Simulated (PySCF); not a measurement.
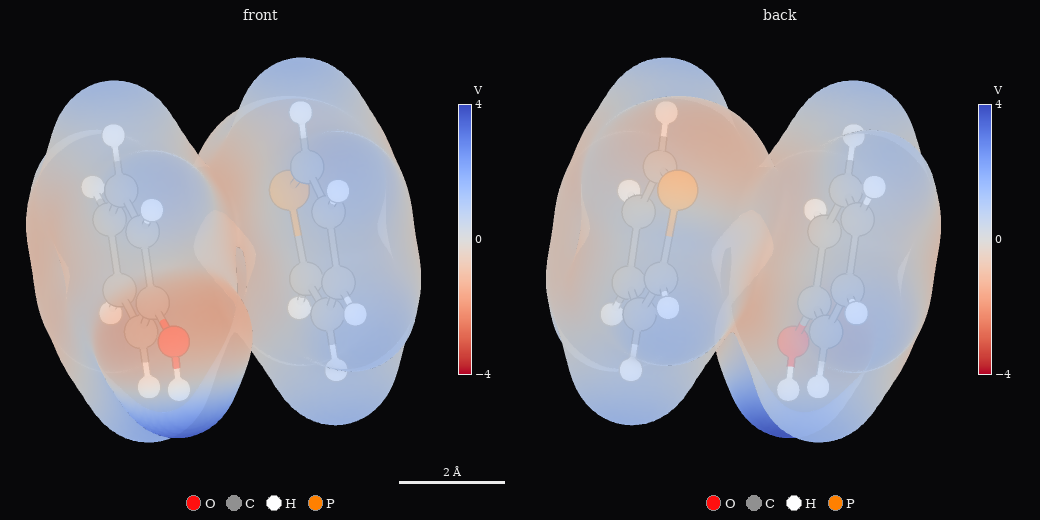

The picture shows: C6H6O···C5H5P (SMILES Oc1ccccc1.c1ccpcc1). The molecular electrostatic potential painted on the density surface at 0.004 e/bohr³, seen from the front and from behind; red is negative and blue positive.

Geometry: GFN2-xTB parts, rigid stack.

Method: PBE0-D3(BJ)/def2-SVP, SCF density, gas phase in PySCF.

```yaml
atoms:
  - { symbol: O, position_ang: [-2.3574, -0.0018, -0.0001] }
  - { symbol: C, position_ang: [-0.9961, -0.0241, -0.0001] }
  - { symbol: C, position_ang: [-0.3185, 1.1913, -0.0003] }
  - { symbol: C, position_ang: [1.0622, 1.2086, 0.0005] }
  - { symbol: C, position_ang: [1.7804, 0.0236, -0.0003] }
  - { symbol: C, position_ang: [1.1064, -1.1845, -0.0003] }
  - { symbol: C, position_ang: [-0.2770, -1.2130, 0.0005] }
  - { symbol: H, position_ang: [-2.6995, -0.9037, 0.0025] }
  - { symbol: H, position_ang: [-0.8925, 2.1042, 0.0001] }
  - { symbol: H, position_ang: [1.5817, 2.1552, 0.0010] }
  - { symbol: H, position_ang: [2.8595, 0.0429, -0.0020] }
  - { symbol: H, position_ang: [1.6568, -2.1138, -0.0010] }
  - { symbol: H, position_ang: [-0.8031, -2.1594, 0.0021] }
  - { symbol: C, position_ang: [-1.4287, -0.0004, 3.6010] }
  - { symbol: C, position_ang: [-0.7623, 1.2151, 3.6002] }
  - { symbol: C, position_ang: [0.6119, 1.3277, 3.5989] }
  - { symbol: P, position_ang: [1.7283, 0.0004, 3.6009] }
  - { symbol: C, position_ang: [0.6126, -1.3274, 3.6000] }
  - { symbol: C, position_ang: [-0.7617, -1.2154, 3.5990] }
  - { symbol: H, position_ang: [-2.5094, -0.0005, 3.6028] }
  - { symbol: H, position_ang: [-1.3531, 2.1230, 3.6004] }
  - { symbol: H, position_ang: [1.0468, 2.3201, 3.5970] }
  - { symbol: H, position_ang: [1.0477, -2.3195, 3.6001] }
  - { symbol: H, position_ang: [-1.3521, -2.1235, 3.5968] }
```

**Describe the electrostatic potential map.**

The most negative region (about −1.4 V) lies over O1, the most positive (about +3.4 V) over H8. O1 is a likely acceptor of a hydrogen bond.

**What dipole moment does the calculation give?**

Its dipole moment is 2.06 D.

Time and hardware: the PySCF run behind this (24 atoms in its input) took 3 min of wall time on one thread of Arm Neoverse N1, with a peak memory of 0.66 GiB. The host was shared with other jobs.
